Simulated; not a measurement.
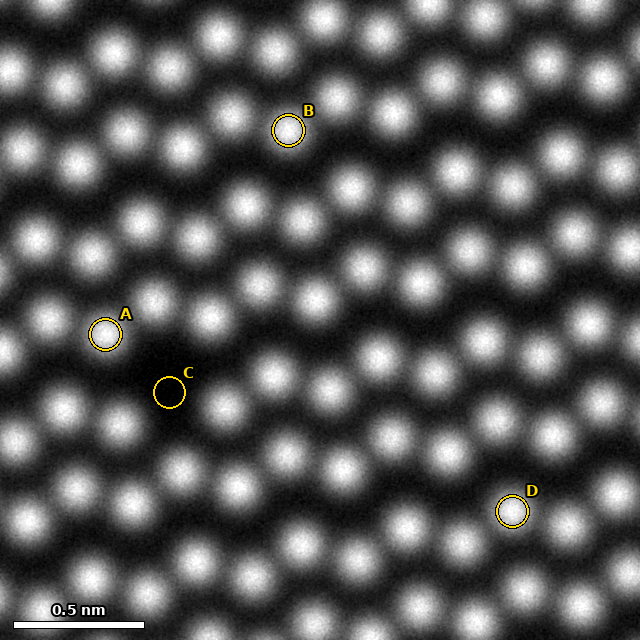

Dark-field STEM-like image of InSb (Cmcm, No. 63) along [100]. The image is simulated as a sum over atoms of Z^1.7, blurred by a 1.30 Å probe (no channelling). The probe carries 15 % of its weight in a tail 2.5 times as wide. The display is stretched by a gamma of 0.8; percentages refer to the linear signal. Shot noise was added.

The sample is 1 repeat (4.3 Å) thick. One point defect was put into the perfect crystal, without relaxing the atoms around it. Brightness is counted from the darkest point of the image. Host structure: the geometry relaxed with the program, DFT PBE, scalar-relativistic, plane waves, PAW; the starting structure was generated, so it need not be a known form of this composition.

Which ringed column holds the defect, and does it scatter more or less than its equals?

C; it scatters less. The column holds 1 atom (Sb) through the sample, and one Sb atom is missing, so its peak vanishes.

Timing: the PBE cell relaxation behind this (4 atoms in its input) needed 11 min (wall time) on one thread (processor not recorded). The program was a development build.
